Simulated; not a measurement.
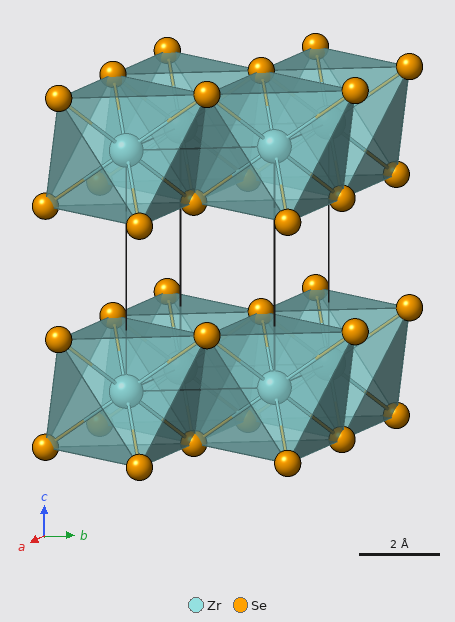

Fig. 1: The structure as given in the input (polyhedral view of the cell of the calculation, seen slightly off an axis; polyhedra are completed across the faces of the cell). An atom can appear more than once, as a periodic image.

ZrSe$_{2}$: single-point calculation

System: ZrSe$_{2}$ (3 atoms in the cell).
Method: independent-particle optics of r2SCAN bands, plane waves, PAW, no spin polarisation.

The structure was built on a prototype by a generator. The geometry comes from this level: r2scan-rvv10.

The input
```yaml
crystal:
  lattice:
    - [3.7881123196, 0.0, 0.0]
    - [-1.8940561598, 3.2806015011, 0.0]
    - [0.0, 0.0, 6.1800627021]
  atoms:
    - { symbol: Zr, position: [0.0, 0.0, 0.0] }
    - { symbol: Se, position: [0.3333333333, 0.6666666667, 0.2538098226] }
    - { symbol: Se, position: [0.6666666667, 0.3333333333, 0.7461901774] }
kpoints:
  mp_grid: { grid: [6, 6, 4] }
hamiltonian:
  xc: r2scan
scf:
  occupations: { method: fixed }
output:
  optics:
    e_range: [0, 12]
    de: 0.05
    sigma: 0.1
    bands: { spectra_wanted_up_to: 12 }
```

Launched with:
```bash
dft run input.yaml --threads 4 --pin off --max-ram 3686MiB --backend cpu --events-out ev --progress --plain --runs-dir out
```

What the program printed
```
Engine: dft, aarch64-unknown-linux-gnu
Pseudopotentials: kind: paw
Pseudopotential: Zr, paw, valence charge 12, recommended cutoff 500 eV (meta_gga), Zr.paw
Pseudopotential: Se, paw, valence charge 16, recommended cutoff 500 eV (meta_gga), Se.paw
Functional definition: r2SCAN
  parameter k0 = 0.174
  parameter k1 = 0.065
  parameter a1 = 4.9479
  exchange = r2scan_x(k0 = k0, k1 = k1, a1 = a1)
  correlation = r2scan_c
Crystal: 3 atoms, lattice volume = 76.801 Å³
Basis set: ecut = 500 eV, 1943 PW (Γ), exchange–correlation on 120×120×192 points (64 copies of the dense FFT grid, shifted against one another)
Bands: 27, of which v1, the nominal top of the filled ones, is band 22 counted from 1 (21 counted from 0)
Symmetry: 12 space group operations
Space group: P-3m1 (ITA 164), of the structure as read, at distance tolerance 4.3e-5 Å
k-points: 24 of 144
Non-local potential: Zr, projectors of the file, l = 0: 3, l = 1: 2, l = 2: 2, l = 3: 2
Non-local potential: Se, projectors of the file, l = 0: 2, l = 1: 2, l = 2: 3, l = 3: 1
PAW form: soft (Blöchl's): semilocal exchange-correlation on the pseudo side does not see the compensation charge
PAW frozen core: Zr, regenerated for the run's functional (the file was generated under x = pbe(κ = 0.804, μ = 0.2195149727645171), c = pbe(β = 0.06672455060314922))
PAW frozen core: Se, regenerated for the run's functional (the file was generated under x = pbe(κ = 0.804, μ = 0.2195149727645171), c = pbe(β = 0.06672455060314922))
PAW one-centre angular grid: Zr, 590 points (default); XC on 160 Gauss nodes
PAW one-centre angular grid: Se, 590 points (default); XC on 160 Gauss nodes
Initial density: superposition of atomic densities (neutral atoms: chi_scale 0, normalization atom), corrected by the library's trained network
Initial wavefunctions: pseudopotential atomic-orbital guess
Functional: x = r2scan, c = r2scan; τ floored in thin density (d = 2e-4 eV/Å³)
SCF iter   1: F=—  HF=-15156.007289 eV  |F-HF|=—  |Δ(HF+E_count)|=         —  Δρ=1.05e-2  dr2=2.47e-1  dr2_τ=2.33e-2  ethr=1.77e-3  ⟨swp⟩=4.2  Hψ=2116  notcnv=0  defer=46
preconditioner: auto → Resta (q_TF=auto, 2.486 Å⁻¹)  ε∞=4.9  [insulator: Δε(μ)=0.824 eV  Ē_g=8.585 eV  n_scr=22 (ndim 8)  ℏωp=16.9 eV  f_vac=0.061  ε∞_Penn≈4.9]
SCF iter   2: F=—  HF=-15155.991856 eV  |F-HF|=—  |Δ(HF+E_count)|=   1.54e-2  Δρ=3.17e-3  dr2=7.46e-3  dr2_τ=4.78e-3  ethr=5.61e-4  ⟨swp⟩=2.4  Hψ=1014  notcnv=0  defer=66
SCF iter   3: F=—  HF=-15155.993812 eV  |F-HF|=—  |Δ(HF+E_count)|=   1.96e-3  Δρ=1.67e-3  dr2=1.57e-3  dr2_τ=9.41e-5  ethr=1.70e-5  ⟨swp⟩=2.0  Hψ=1203  notcnv=0  defer=69
SCF iter   4: F=—  HF=-15155.994332 eV  |F-HF|=—  |Δ(HF+E_count)|=   5.19e-4  Δρ=5.28e-4  dr2=1.40e-4  dr2_τ=8.78e-6  ethr=3.57e-6  ⟨swp⟩=2.0  Hψ=855  notcnv=0  defer=69
SCF iter   5: F=—  HF=-15155.994402 eV  |F-HF|=—  |Δ(HF+E_count)|=   7.07e-5  Δρ=1.07e-4  dr2=1.03e-5  dr2_τ=6.25e-7  ethr=3.18e-7  ⟨swp⟩=3.0  Hψ=1192  notcnv=0  defer=38
SCF iter   6: F=—  HF=-15155.994408 eV  |F-HF|=—  |Δ(HF+E_count)|=   5.41e-6  Δρ=2.30e-5  dr2=3.71e-7  dr2_τ=3.03e-8  ethr=2.34e-8  ⟨swp⟩=2.0  Hψ=815  notcnv=0  defer=24
SCF iter   7: F=—  HF=-15155.994410 eV  |F-HF|=—  |Δ(HF+E_count)|=   2.42e-6  Δρ=4.44e-6  dr2=3.53e-8  dr2_τ=1.95e-9  ethr=8.44e-10  ⟨swp⟩=2.0  Hψ=1153  notcnv=0  defer=24
SCF iter   8: F=—  HF=-15155.994410 eV  |F-HF|=—  |Δ(HF+E_count)|=   9.05e-9  Δρ=9.56e-7  dr2=7.95e-10  dr2_τ=1.79e-11  ethr=8.01e-11  ⟨swp⟩=2.4  Hψ=926  notcnv=0  defer=24
SCF iter   9: F=—  HF=-15155.994410 eV  |F-HF|=—  |Δ(HF+E_count)|=  6.17e-10  Δρ=1.84e-7  dr2=3.51e-11  dr2_τ=1.03e-12  ethr=1.81e-12  ⟨swp⟩=2.7  Hψ=1029  notcnv=0  defer=24
SCF iter  10: F=-15155.994410 eV  HF=-15155.994410 eV  |F-HF|=3.64e-12  |Δ(HF+E_count)|=  1.82e-11  Δρ=3.57e-8  dr2=1.15e-12  dr2_τ=7.20e-14  ethr=1.00e-12  ⟨swp⟩=8.1  Hψ=1895  notcnv=0
SCF 1 converged in 10 iterations: F = -15155.994410 eV  dr2 = 1.15e-12
  greatest PAW one-centre occupation: 1.000 electrons in one spin orbital (limit 2), on the Se atom at site 2 (counted from 0), in its partial waves of l = 2
```

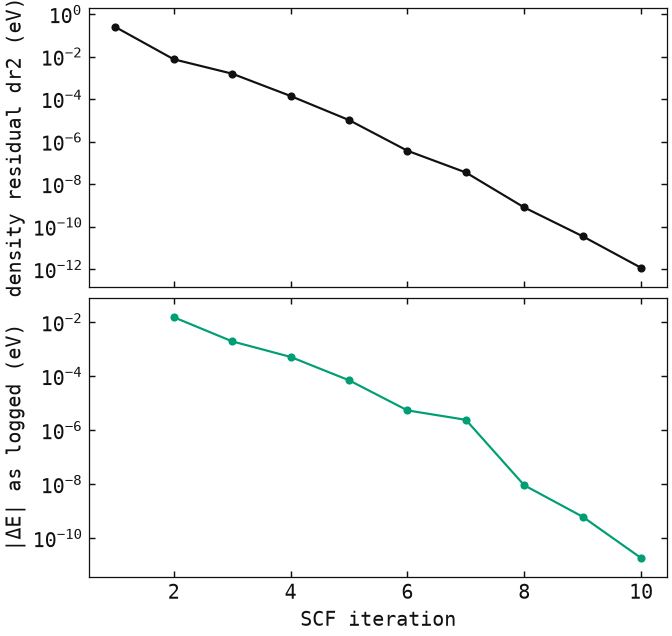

Fig. 2: Convergence of the self-consistent field: density residual dr2 and size of the energy change against the SCF iteration. The residual falls at every step.

```
NSCF: frozen V_eff on 24 k-points
Optics k sum: 0 of 24 k-points
Optics k sum: 2 of 24 k-points
Optics k sum: 3 of 24 k-points
Optics k sum: 4 of 24 k-points
Optics k sum: 5 of 24 k-points
Optics k sum: 6 of 24 k-points
Optics k sum: 8 of 24 k-points
Optics k sum: 9 of 24 k-points
Optics k sum: 10 of 24 k-points
Optics k sum: 11 of 24 k-points
Optics k sum: 12 of 24 k-points
Optics k sum: 14 of 24 k-points
Optics k sum: 15 of 24 k-points
Optics k sum: 16 of 24 k-points
Optics k sum: 17 of 24 k-points
Optics k sum: 18 of 24 k-points
Optics k sum: 20 of 24 k-points
Optics k sum: 21 of 24 k-points
Optics k sum: 22 of 24 k-points
Optics k sum: 23 of 24 k-points
Optics k sum: 24 of 24 k-points
Optics k sum: 0 of 24 k-points
Optics k sum: 2 of 24 k-points
Optics k sum: 3 of 24 k-points
Optics k sum: 4 of 24 k-points
Optics k sum: 5 of 24 k-points
Optics k sum: 6 of 24 k-points
Optics k sum: 8 of 24 k-points
Optics k sum: 9 of 24 k-points
Optics k sum: 10 of 24 k-points
Optics k sum: 11 of 24 k-points
Optics k sum: 12 of 24 k-points
Optics k sum: 14 of 24 k-points
Optics k sum: 15 of 24 k-points
Optics k sum: 16 of 24 k-points
Optics k sum: 17 of 24 k-points
Optics k sum: 18 of 24 k-points
Optics k sum: 20 of 24 k-points
Optics k sum: 21 of 24 k-points
Optics k sum: 22 of 24 k-points
Optics k sum: 23 of 24 k-points
Optics k sum: 24 of 24 k-points
output.optics: what the bands over the 44 summed would add to eps1, eps2 and the energy-loss function is held between a lower and an upper bound (6 Lanczos steps). eps1, eps2 and their loss function (loss_summed_bands) are given on every row as the summed bands alone make them. Along an axis, on a row where the two bounds hold the loss function to about 1 % of the greater of itself and 0.5 % of |1/eps|, its cell (loss_completed) is given, with the completed eps1 and eps2 that it is formed of (a cell that is left empty reads nan in the table and null in the record). The two bounds hold it so along every axis on all 241 rows up to 12.000 eV. The run works to bound the rows up to 12.000 eV and no higher ones: a peak of the loss function over that energy may be left empty with no warning. To have the run work for it, set output.optics.bands.spectra_wanted_up_to to a higher energy. perfect_screening_sum, loss_f_sum_n_eff and, beside carriers, perfect_screening_limit are those of loss_summed_bands: over the bounded function the two sums would run over rows that are not all bounded, and lack what the bands left out lay past the top of the energy grid. Bounded is said of the bands left out alone, which are those that the basis at basis.ecutwfc holds: it says nothing of that cutoff, of the k-point mesh, of what the sum inside its cells errs by (eps2_relative_error), of the factors of all_electron_strengths, nor of how far the SCF is converged. The bands left out are taken at the k-points, and what their mean over the points' cells stands off that by is in neither bound: the run's estimate of it, which the test of a row counts in, is 0.03 % of |eps| at the most among the values given; where the mean stood off by over 0.5 % the points' spread read 0.1 to 3 times that
SCF converged after 10 iterations
Free energy (F): -15155.994410 eV
Harris-Foulkes:  -15155.994410 eV  (|F-HF|=3.64e-12)
Internal energy: -15155.994410 eV  (E = F + TS)
E sigma→0 (E₀):  -15155.994410 eV
Fermi energy:    8.599061 eV
--- Per-component energies (eV) ---
  E_band       = -929.312350
  E_kinetic    = 570.137763
  E_local      = -5836.692010  (includes V_loc(G=0)·N_el)
  E_nonlocal   = -1114.145329
  E_hartree    = 2758.734460
  E_xc         = -353.823968
  E_vxc        = -424.062506  (∫ρ·V_xc dr)
  E_paw        = -6819.415174  (= ΣΔE_a)
  E_vpaw       = 335.388600  (= ΣTr[D̂ρ^β])
  E_aug_tail   = -0.000405  (compensation charges beyond the density's cutoff)
  E_vtau       = 22.592587  (kinetic-family band-sum trace: ∫τ·v_τ [+ j·A + Jᵃ·Aᵃ] dr)
  E_ewald      = -4357.095467
  E_core_change = -3.694282  (= ΣΔE_core)
  E_smearing   = -0.000000  (= −TS)
  E_closure    = -0.000000  (closes the sum)
  Σ components = -15155.994410   (vs F -15155.994410, Δ=0.00e0)
--- Band table (eV; the first three rows and the last of 24) ---
  k-point 0: bands = ["-42.6186", "-39.0179", "-39.0179", "-39.0176", "-39.0176", "-39.0124", "-39.0121", "-39.0078", "-39.0078", "-39.0078", "-39.0078", "-19.9530", "-19.8385", "-19.8385", "-5.1069", "-3.7895", "3.7847", "5.8106", "5.8106", "8.5374", "8.5374", "8.5991", "9.9364", "9.9364", "10.4419", "13.1196", "13.1196"]
  k-point 1: bands = ["-42.6186", "-39.0179", "-39.0179", "-39.0175", "-39.0175", "-39.0124", "-39.0122", "-39.0079", "-39.0079", "-39.0077", "-39.0077", "-19.9532", "-19.8385", "-19.8385", "-4.9866", "-3.9724", "4.2445", "5.8370", "5.8370", "7.5705", "8.4441", "8.4441", "9.9224", "9.9224", "10.7561", "13.3217", "13.3217"]
  k-point 2: bands = ["-42.6186", "-39.0179", "-39.0179", "-39.0175", "-39.0175", "-39.0123", "-39.0122", "-39.0079", "-39.0079", "-39.0077", "-39.0077", "-19.9534", "-19.8385", "-19.8385", "-4.8050", "-4.2140", "5.0095", "5.8645", "5.8645", "6.4431", "8.3537", "8.3537", "9.9079", "9.9079", "10.8893", "13.5356", "13.5356"]
  k-point 23: bands = ["-42.6059", "-39.0179", "-39.0178", "-39.0178", "-39.0150", "-39.0118", "-39.0118", "-39.0074", "-39.0074", "-39.0074", "-39.0073", "-19.9709", "-19.9709", "-19.8987", "-3.8536", "-3.8536", "4.7964", "4.7964", "5.2015", "6.1236", "6.4944", "6.4944", "10.7264", "11.0961", "11.0961", "13.7544", "13.7544"]
```

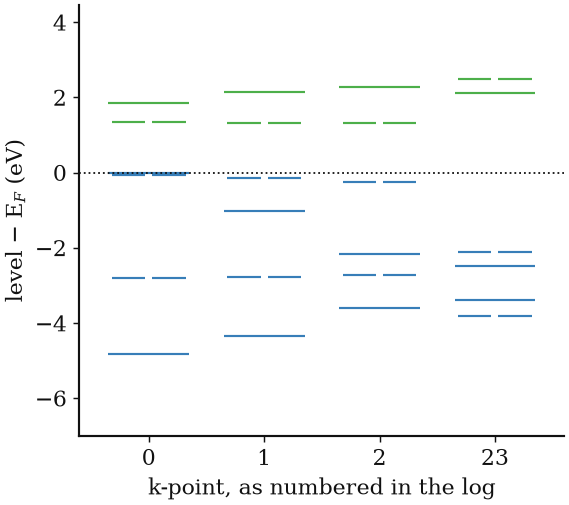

Fig. 3: Kohn–Sham levels near the Fermi level (dotted) at the few k-points that the log prints; levels within 0.02 eV of each other stand side by side. Among these points the highest filled and lowest empty levels are 1.31 eV apart; the gap on the full mesh, 0.60 eV, has an edge at a point that isn't printed.

Summary

| quantity | value |
| --- | --- |
| outcome | converged |
| space group (tolerance 0.01 Å) | P-3m1 (164) |
| electrons treated | 44 |
| free energy | −15155.9944 eV |
| Fermi energy | 8.599 eV |
| gap on the k-point mesh | 0.60 eV |
| hardware | 4 threads of Arm Neoverse V1, 24 GiB of memory available, shared host |
| wall time | 49 s (CPU time 3.2 min) |
| peak memory | 1 GiB |
